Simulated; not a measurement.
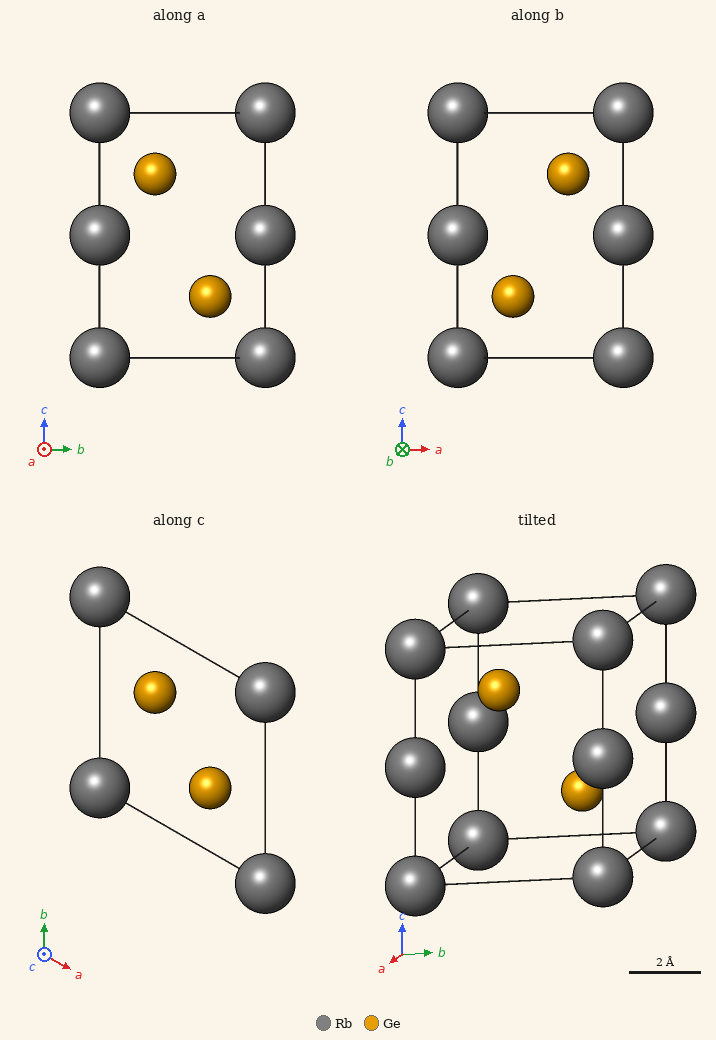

The figure gives a spheres-only picture of the atoms, viewed along the a axis, along the b axis, along the c axis and slightly off an axis. The frame is the conventional unit cell; atoms at its boundary are shown with their periodic copies.

Lattice parameters: a = 5.403 Å, b = 5.403 Å, c = 6.926 Å, α = 90.00°, β = 90.00°, γ = 120.00°. Put a along x and b in the xy plane.

Write the structure as a POSCAR file.

Answer.
```
Rb Ge
1.0
     5.403    0.000    0.000
    -2.702    4.679    0.000
     0.000    0.000    6.926
Rb Ge
2 2
Direct
  0.0000 0.0000 0.0000
  0.0000 0.0000 0.5000
  0.3333 0.6667 0.2500
  0.6667 0.3333 0.7500
```

The cell started as a structure type filled with these elements by a generator (whether the compound takes this form wasn't checked). Earlier steps of the study may have refined or changed the cell and positions. The program was used for an electronic-structure calculation on it.

Run time: the PBE single point behind this (8 atoms in its input) took 25 s on one thread of Intel Xeon Platinum 8375C (Ice Lake), with a peak memory of 0.76 GiB. The host was shared, so the time is rough. The program was a development build.
